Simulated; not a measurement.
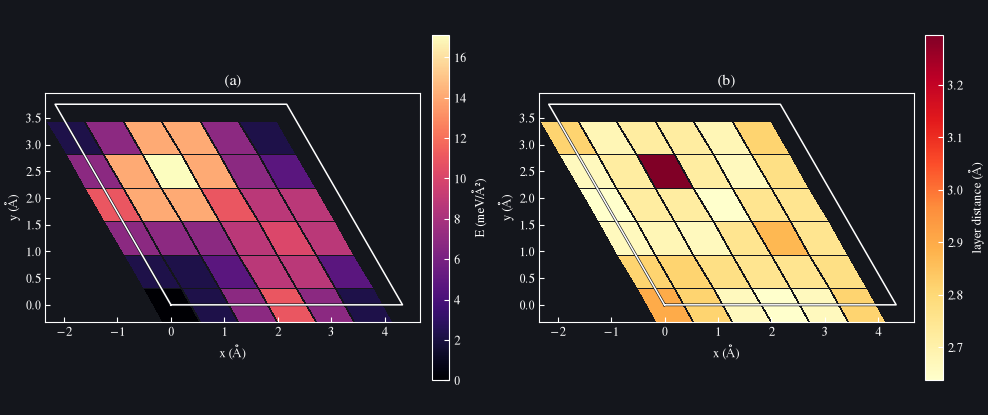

A bilayer of two InAs sheets of the honeycomb type, the upper one turned by 180 degrees about the normal (4 atoms in the cell). 
- The upper layer of a bilayer is slid over the lower one; relaxed at each slide: the heights of all atoms; the origin of the map has As4 above In1.
- Places are given modulo a cell vector. The map is drawn in real space over the plane of the slide.
- The grid has 6 × 6 points; 10 points were computed and 26 follow by symmetry.
- Energies: meV/Å², counted from the lowest grid point.
- The relaxed layer distance jumps between some neighbouring points.
- These are results of DFT PBE+D3(BJ), scalar-relativistic, plane waves, PAW, not measurements. Settings: cutoff 420 eV, k-mesh 6×6×1, gaussian smearing 0.05 eV, no spin polarisation.

Panel (a) is the energy and panel (b) the computed layer distance on the same grid.

In the figure: one coloured cell a grid point, the outline of one cell of the plane.

**How does the layer distance vary over the map, and what is it at the lowest grid point?**

It runs from 2.64 Å at (0/6, 3/6) of the cell vectors to 3.30 Å at (2/6, 4/6) of the cell vectors. At the lowest grid point, (0/6, 0/6) of the cell vectors, it is 2.90 Å.

| second ↓, first → | 0/6 | 1/6 | 2/6 | 3/6 | 4/6 | 5/6 |
| --- | --- | --- | --- | --- | --- | --- |
| 5/6 | 2.81 | 2.68 | 2.72 | 2.72 | 2.68 | 2.81 |
| 4/6 | 2.66 | 2.72 | 3.30 | 2.72 | 2.66 | 2.77 |
| 3/6 | 2.64 | 2.72 | 2.72 | 2.64 | 2.75 | 2.75 |
| 2/6 | 2.66 | 2.68 | 2.66 | 2.75 | 2.87 | 2.75 |
| 1/6 | 2.81 | 2.81 | 2.77 | 2.75 | 2.75 | 2.77 |
| 0/6 | 2.90 | 2.81 | 2.66 | 2.64 | 2.66 | 2.81 |

PAW datasets: the set soft_1.

Cost: the run behind this (4 atoms in its input) took 16 min on one thread of Arm Neoverse V1. The command was `dft run input.yaml --threads 1 --pin off --max-ram 3072MiB --backend cpu --events-out ev --progress --plain --runs-dir out`. The host was shared with other jobs. The program was a development build.
